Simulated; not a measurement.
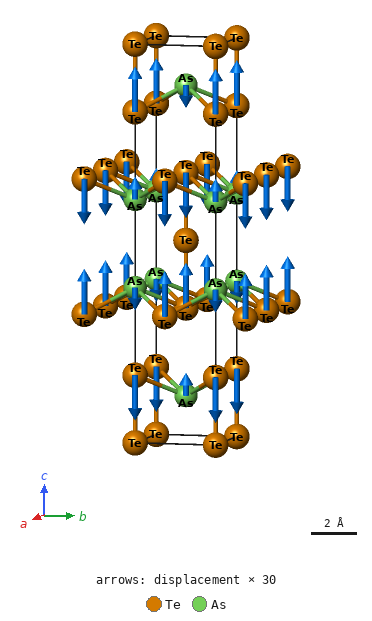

A relaxation of a crystal of Te₃As₂ (built on the Al3Ru2-139 type type). The starting structure is drawn; blue arrows show the displacements (the part carried along by the change of the cell is left out), magnified 30 times.

Style: ball-and-stick. Shown: the conventional cell (2 times the calculation's cell), slightly off an axis. Lengths and directions refer to the drawn axes.

Computed with an electronic-structure code, DFT, r2SCAN+rVV10, plane waves, PAW. Settings: plane-wave cutoff 500 eV; k-point mesh 8 × 8 × 8; occupations fermi dirac; smearing width 0.03 eV; no spin polarisation; cell and atoms relaxed; force threshold 0.01 eV/Å; at most 120 steps.

### Which element moves most?

Tellurium: up to 0.069 Å, against 0.035 Å for arsenic.

### Describe the change and its energy.

The largest moves relative to the cell, 0.069 Å, are those of Te atoms. Largest moves by element: Te 0.069 Å, As 0.035 Å. Cell: a = b 3.771 → 3.826 Å (+1.4 %), c 18.159 → 18.510 Å (+1.9 %). Volume +4.9 %. Some distances before and after: Te–Te 3.080 → 3.071 Å, As–Te 2.874 → 2.880 Å. Bond angles that change, for instance: As–Te–As 136.2° → 139.9°, Te–As–Te 136.2° → 139.9°. The space group stays I4/mmm (No. 139). The energy falls by 9.0 meV per atom in 2 accepted moves (4 points after the start). Largest force component: 0.14 eV/Å at the start, 0.0075 eV/Å at the end. Pressure: 1.79 GPa at the start and −0.03 GPa at the end. The line search rejected the trial step at point 1 of the run, counted from 0. At 1 point the geometry stayed and the basis and grid were re-selected for the new cell (energy shift of 0.2 meV per atom at most each time). Cost: 4.4 min on 2 threads of Intel(R) Xeon(R) Processor @ 2.50GHz (Skylake/Cascade Lake) (shared host), peak memory 1 GiB.
